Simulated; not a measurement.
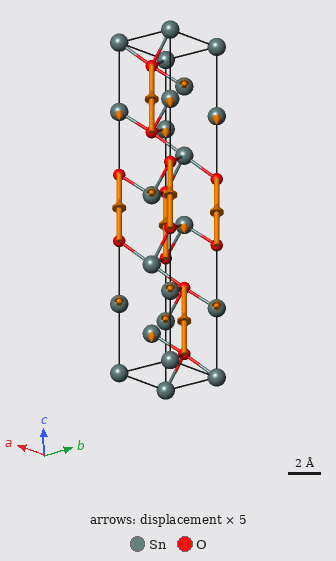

This is a relaxation of crystalline Sn3O2 (built on the tetradymite_166 type) (coarse preliminary run). The starting structure is drawn; orange arrows show the displacements (the part carried along by the change of the cell is left out), magnified 5 times.

Style: ball-and-stick. Shown: the conventional cell (3 times the calculation's cell), from a free direction. Lengths and directions refer to the drawn axes.

Case: anti-tetradymite type (R-3m, No. 166).

All numbers below come from DFT PBE, scalar-relativistic, plane waves, PAW.

Input
```yaml
crystal:
  lattice:
    - [1.7994570094, 1.0389169887, 8.341396023]
    - [-1.7994570094, 1.0389169887, 8.341396023]
    - [0.0, -2.0778339775, 8.341396023]
  atoms:
    - { symbol: Sn, position: [0.0, 0.0, 0.0] }
    - { symbol: Sn, position: [0.2095, 0.2095, 0.2095] }
    - { symbol: Sn, position: [0.7905, 0.7905, 0.7905] }
    - { symbol: O, position: [0.4, 0.4, 0.4] }
    - { symbol: O, position: [0.6, 0.6, 0.6] }
basis:
  ecutwfc: 420
kpoints:
  mp_grid: { grid: [6, 6, 6] }
hamiltonian:
  xc: pbe
scf:
  occupations: { method: gaussian, width: 0.1 }
  lower_state_search: "off"
output:
  forces: true
  stress: true
  eigenvalues: true
relax:
  adjacent_minimum: "off"
  f_tol: 0.04
  max_steps: 70
  cell: { stress_tol: 0.4 }
```

Atoms of which element are displaced furthest, and by how much?

Oxygen: up to 0.64 Å, against 0.12 Å for tin.

What happened in the run?

After 22 accepted moves (27 points after the start) the energy has fallen by 193 meV per atom. Largest force component: 1.5 eV/Å at the start, 0.022 eV/Å at the end. Pressure: −0.11 GPa at the start and 0.38 GPa at the end. The line search rejected the trial steps at points 17, 19, 23 of the run, counted from 0. The SCF was repeated twice at an unchanged geometry on a basis and grid sized afresh for the cell, which shifted the energy by 19.6 meV per atom at most. The largest moves relative to the cell, 0.64 Å, are those of O4 and O5. O4 goes along +c. By element the largest moves are O 0.64 Å, Sn 0.12 Å. The drawn cell changes as follows: a = b 3.599 → 3.442 Å (−4.4 %), c 25.024 → 30.340 Å (+21.2 %); the volume changes by +10.9 %. Near-neighbour distances that change, for instance: Sn1–O4 2.665 → 3.321 Å, Sn2–O5 2.523 → 2.212 Å. Among the angles between lasting bonds that change: Sn2–O5–Sn2 91.0° → 102.2°, O5–Sn2–O5 91.0° → 102.2°. The space group stays R-3m (No. 166).

Run time: the PBE cell relaxation behind this (5 atoms in its input) took 2.8 min of wall time on one thread (processor not recorded). The program was a development build.
